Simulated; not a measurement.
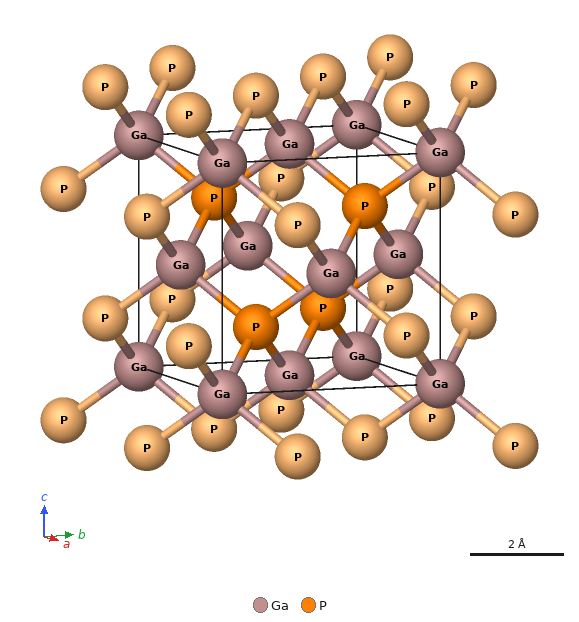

Fig. 1: The input geometry (ball-and-stick view of the cell 4 times as large as that of the calculation, set on its symmetry axes, seen slightly off an axis; neighbours outside the cell are drawn fainter). An atom can appear more than once, as a periodic image. Near neighbours in the periodic cell (some may lie outside the picture): Ga has 4 P at 2.19 Å; P has 4 Ga at 2.19 Å.

Single-point calculation of GaP

The run: single-point calculation of GaP (2 atoms in the cell). Method and program: DFT, PBEsol, PAW with the program's default frozen-core files, scalar-relativistic, no spin polarisation.

Its volume is 0.80 times that of the source entry. It belongs to a series of runs on one base structure; here: volume scaled by 0.8, PAW files, ecut 250.

**The input**
```yaml
crystal:
  lattice:
    - [0.0, 2.5242851114, 2.5242851114]
    - [2.5242851114, 0.0, 2.5242851114]
    - [2.5242851114, 2.5242851114, 0.0]
  atoms:
    - { symbol: Ga, position: [0.0, 0.0, 0.0] }
    - { symbol: P, position: [0.25, 0.25, 0.25] }
kpoints:
  mp_grid: { grid: [12, 12, 12] }
scf:
  occupations: { method: fermi_dirac, width: 0.05 }
hamiltonian:
  xc: pbesol
  pseudopotentials: { kind: paw }
output:
  forces: true
  stress: true
  eigenvalues: true
  write_density: true
  write_potential: true
  elf: true
  volumetric_format: npy
basis:
  ecutwfc: 250
```

Command:
```bash
dft run input.yaml --threads 1 --pin off --max-ram 2048MiB --backend cpu --events-out ev --progress --plain --runs-dir out
```

**The program's output**
```
Warning: basis.ecutwfc = 250 eV is below the records' recommended 420 eV, and the density's cutoff is lower with it unless basis.ecutrho_ratio is high enough to keep the records' density cutoff: compare with a run at a higher cutoff
Engine: dft, aarch64-unknown-linux-gnu
Pseudopotentials: kind: paw
Pseudopotential: Ga, paw, valence charge 13, recommended cutoff 420 eV (normal), Ga.paw
Pseudopotential: P, paw, valence charge 5, recommended cutoff 420 eV (normal), P.paw
Functional definition: PBEsol
  exchange = pbesol_x
  correlation = pbesol_c
Crystal: 2 atoms, lattice volume = 32.170 Å³
Basis set: ecut = 250 eV, 283 PW (Γ), exchange–correlation on 40×40×40 points (8 copies of the dense FFT grid, shifted against one another)
Bands: 13, of which v1, the nominal top of the filled ones, is band 9 counted from 1 (8 counted from 0)
Symmetry: 24 space group operations
Space group: F-43m (ITA 216), of the structure as read, at distance tolerance 3.2e-5 Å
k-points: 72 of 1728 (time reversal used)
Non-local potential: Ga, projectors of the file, l = 0: 2, l = 1: 2, l = 2: 3, l = 3: 1
Non-local potential: P, projectors of the file, l = 0: 2, l = 1: 2, l = 2: 2
PAW form: soft (Blöchl's): semilocal exchange-correlation on the pseudo side does not see the compensation charge
PAW frozen core: Ga, regenerated for the run's functional, and the local potential with it (the file was generated under x = pbe(κ = 0.804, μ = 0.2195149727645171), c = pbe(β = 0.06672455060314922))
PAW frozen core: P, regenerated for the run's functional, and the local potential with it (the file was generated under x = pbe(κ = 0.804, μ = 0.2195149727645171), c = pbe(β = 0.06672455060314922))
PAW one-centre angular grid: Ga, 590 points (default); XC on 64 Gauss nodes
PAW one-centre angular grid: P, 110 points (default); XC on 64 Gauss nodes
Initial density: superposition of atomic densities (neutral atoms: chi_scale 0, normalization atom), corrected by the library's trained network
Initial wavefunctions: pseudopotential atomic-orbital guess
Functional: x = pbesol(κ = 0.804, μ = 0.12345679012345678), c = pbesol(β = 0.046)
SCF iter   1: F=—  HF=-4482.144457 eV  |F-HF|=—  |Δ(HF+E_count)|=         —  Δρ=1.39e-2  dr2=3.00e-2  ethr=1.77e-3  ⟨swp⟩=6.1  Hψ=5959  notcnv=0
preconditioner: auto → none  [insulator: Δε(μ)=0.863 eV  Ē_g=16.544 eV  σ=0.050 eV  W_gap=1.00  n_scr=8 (ndim 8)  ℏωp=27.8 eV  f_vac=0.007  D(μ)=0.00/eV (n_scr^D=0)  ε∞_Penn≈3.8]
SCF iter   2: F=—  HF=-4481.968753 eV  |F-HF|=—  |Δ(HF+E_count)|=   1.76e-1  Δρ=1.45e-2  dr2=4.44e-2  ethr=1.67e-4  ⟨swp⟩=2.8  Hψ=2589  notcnv=0
SCF iter   3: F=—  HF=-4481.959004 eV  |F-HF|=—  |Δ(HF+E_count)|=   9.75e-3  Δρ=4.15e-3  dr2=2.52e-3  ethr=1.67e-4  ⟨swp⟩=2.8  Hψ=1793  notcnv=0
SCF iter   4: F=—  HF=-4481.958050 eV  |F-HF|=—  |Δ(HF+E_count)|=   9.54e-4  Δρ=1.03e-3  dr2=3.58e-4  ethr=1.40e-5  ⟨swp⟩=2.0  Hψ=1689  notcnv=0
SCF iter   5: F=—  HF=-4481.957930 eV  |F-HF|=—  |Δ(HF+E_count)|=   1.20e-4  Δρ=1.30e-4  dr2=3.79e-6  ethr=1.99e-6  ⟨swp⟩=2.5  Hψ=1546  notcnv=0
SCF iter   6: F=—  HF=-4481.957929 eV  |F-HF|=—  |Δ(HF+E_count)|=   3.34e-8  Δρ=1.41e-5  dr2=3.81e-8  ethr=5.56e-10  ⟨swp⟩=9.4  Hψ=7295  notcnv=0
SCF iter   7: F=-4481.957929 eV  HF=-4481.957929 eV  |F-HF|=5.63e-10  |Δ(HF+E_count)|=   1.25e-8  Δρ=1.40e-6  dr2=7.79e-10  ethr=2.12e-10  ⟨swp⟩=5.5  Hψ=4943  notcnv=0
SCF 1 converged in 7 iterations: F = -4481.957929 eV  dr2 = 7.79e-10
  greatest PAW one-centre occupation: 0.992 electrons in one spin orbital (limit 2), on the Ga atom at site 0 (counted from 0), in its partial waves of l = 2
SCF converged after 7 iterations
Free energy (F): -4481.957929 eV
Harris-Foulkes:  -4481.957929 eV  (|F-HF|=5.63e-10)
Internal energy: -4481.957929 eV  (E = F + TS)
E sigma→0 (E₀):  -4481.957929 eV
Entropy (-TS):   -0.000001 eV (-0.000 meV/atom)
Fermi energy:    10.741535 eV
--- Per-component energies (eV) ---
  E_band       = -24.596347
  E_kinetic    = 194.900320
  E_local      = -2049.882496  (includes V_loc(G=0)·N_el)
  E_nonlocal   = 476.871078
  E_hartree    = 963.102957
  E_xc         = -133.727012
  E_vxc        = -124.167449  (∫ρ·V_xc dr)
  E_paw        = -2516.952428  (= ΣΔE_a)
  E_vpaw       = -448.492382  (= ΣTr[D̂ρ^β])
  E_aug_tail   = -0.031407  (compensation charges beyond the density's cutoff)
  E_ewald      = -1417.148014
  E_core_change = 0.909074  (= ΣΔE_core)
  E_smearing   = -0.000001  (= −TS)
  E_closure    = -0.000000  (closes the sum)
  Σ components = -4481.957929   (vs F -4481.957929, Δ=0.00e0)
--- Forces (eV/Å), atoms counted from 1 ---
  atom   1  Ga     0.00000000    -0.00000000    -0.00000000
  atom   2  P     -0.00000000     0.00000000     0.00000000
  max |Σ_I F_I| component: 7.40e-17 eV/Å
--- Stress (GPa, compression-positive) ---
       32.291978      -0.000000      -0.000000
       -0.000000      32.291978       0.000000
       -0.000000       0.000000      32.291978
  P = ⅓ Tr σ = 32.2920 GPa (322.920 kbar)
--- Band table (eV; the first three rows and the last of 72) ---
  k-point 0: bands = ["-5.8612", "-5.8612", "-5.8612", "-5.7199", "-5.7199", "-4.2243", "10.2911", "10.2911", "10.2911", "13.9233", "13.9233", "13.9233", "14.0241"]
  k-point 1: bands = ["-5.9231", "-5.8915", "-5.8915", "-5.7386", "-5.7386", "-4.1156", "9.2988", "10.1048", "10.1048", "13.7771", "14.1575", "14.1575", "14.8404"]
  k-point 2: bands = ["-5.9446", "-5.8916", "-5.8916", "-5.7344", "-5.7344", "-3.7699", "7.5242", "9.7216", "9.7216", "13.4320", "14.6545", "14.6545", "16.3332"]
  k-point 71: bands = ["-6.0167", "-5.8007", "-5.7687", "-5.7242", "-5.6434", "0.1562", "2.5003", "5.3780", "5.4895", "14.9282", "16.0026", "16.2170", "16.9490"]
```

**File v_z.tsv**
```
# z_ang	v_es[eV]	v_tot[eV]
# format = dft-planar-average/11
# xc	pbesol
# density_cutoff_ev	1000
# datasets	Ga=:simpson_from_first_knot:soft:shift=-1252651	P=:simpson_from_first_knot:soft:shift=-560312
# lattice	0.000000000	2.524285111	2.524285111
# lattice	2.524285111	0.000000000	2.524285111
# lattice	2.524285111	2.524285111	0.000000000
# sites	2
# site	31	0.000000000	0.000000000	0.000000000
# site	15	1.262142556	1.262142556	1.262142556
0.000000	2.020737e0	-1.036558e1
0.178494	1.009466e-1	-1.261951e1
0.356988	-1.812012e0	-1.467289e1
0.535482	-3.134812e0	-1.595716e1
0.713976	-3.452637e0	-1.604507e1
0.892470	-2.651836e0	-1.483106e1
1.070963	-9.157730e-1	-1.251324e1
1.249457	1.387265e0	-9.529387e0
1.427951	4.062509e0	-6.201086e0
1.606445	6.849910e0	-2.839244e0
1.784939	9.178730e0	9.675505e-3
1.963433	1.061984e1	1.898536e0
2.141927	1.119543e1	2.773918e0
2.320421	1.111270e1	2.783280e0
2.498915	1.031869e1	1.875809e0
2.677409	8.949036e0	1.703127e-1
2.855903	7.439899e0	-1.958324e0
3.034397	6.048471e0	-4.186973e0
3.212890	4.792938e0	-6.300216e0
3.391384	3.551906e0	-8.280870e0
```

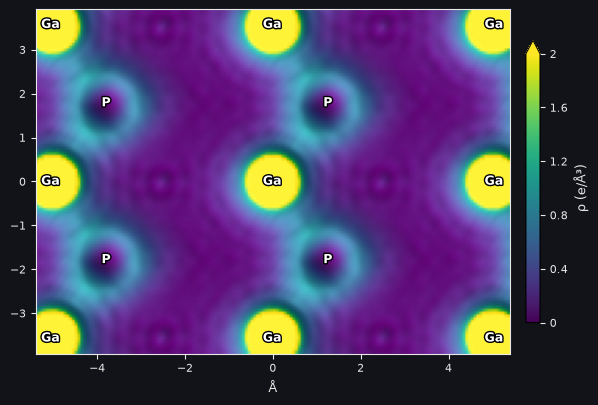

Fig. 2: Valence charge density (pseudo) on the (110) plane of the conventional cell. Atoms in the plane: Ga and P. Ga–P (2.19 Å): ρ at the midpoint is about 0.73 e/Å³. Away from the nuclei the density in this plane falls to 0.005 e/Å³ at its lowest. In a PAW calculation such maps are meaningful between the atoms, not at the nuclei.

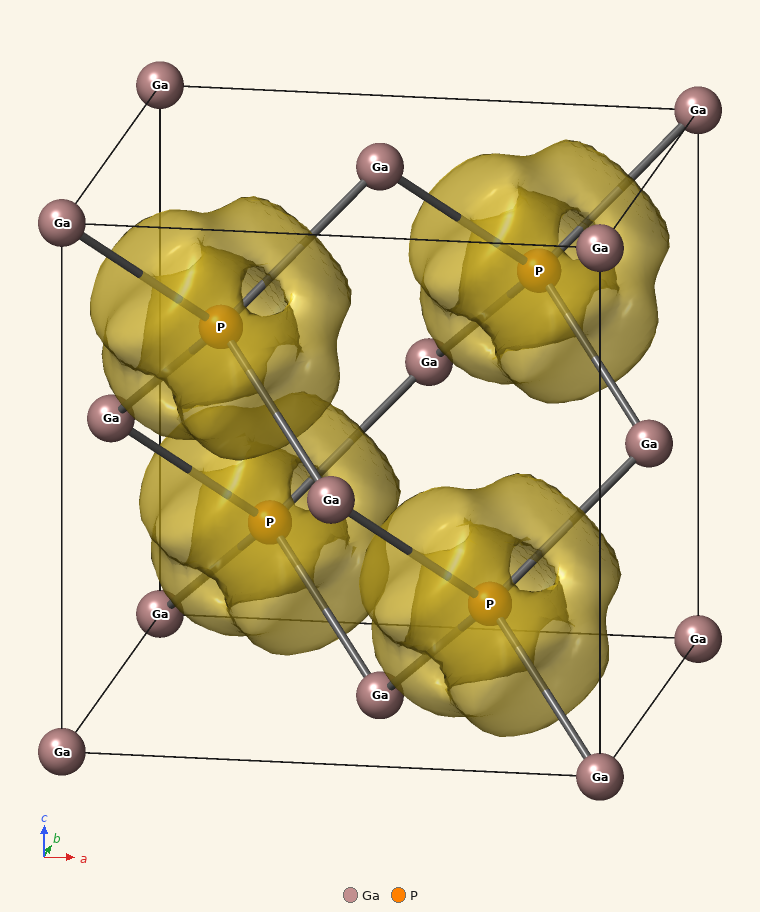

Fig. 3: Isosurface of the electron localisation function at 0.7 (yellow), seen slightly off an axis. Core shells and regions of very low density are left out. Sticks mark near contacts. The outline is the cell set on symmetry axes. Values along some short contacts: Ga–P (2.19 Å): the ELF peaks at about 0.90 between the atoms (localised, shared-pair bonding).

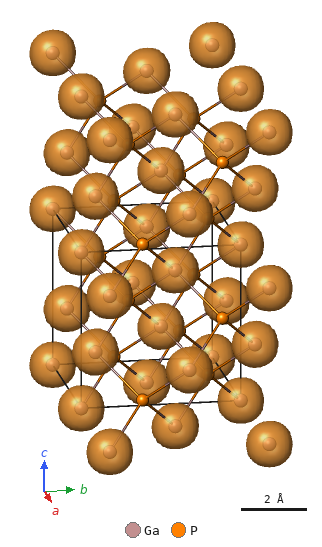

Fig. 4: Isosurface of the valence pseudo-density at 1 e/Å³ (orange), seen slightly off an axis. Sticks mark near contacts. The outline is the cell set on symmetry axes. At this value the density breaks into separate islands; it holds about 50 % of the electrons treated as valence (semicore included). It is pinched off along the Ga–P (2.19 Å) contacts. On the grid the lowest density along these lines, outside the cores, is 0.72 e/Å³ (Ga–P, 2.19 Å).

**Key numbers**

```tsv
quantity	value
outcome	converged
space group (tolerance 0.01 Å)	F-43m (216)
electrons treated	18
free energy	−4481.9579 eV
Fermi energy	10.742 eV
pressure	32.29 GPa
largest force (length of the vector)	under 0.001 eV/Å
hardware	1 thread of Arm Neoverse V1, 112 GiB of memory available, shared host
wall time	3.2 s
peak memory	0.24 GiB
```

**Remarks**

The program warns: the cutoff is below the recommended one.
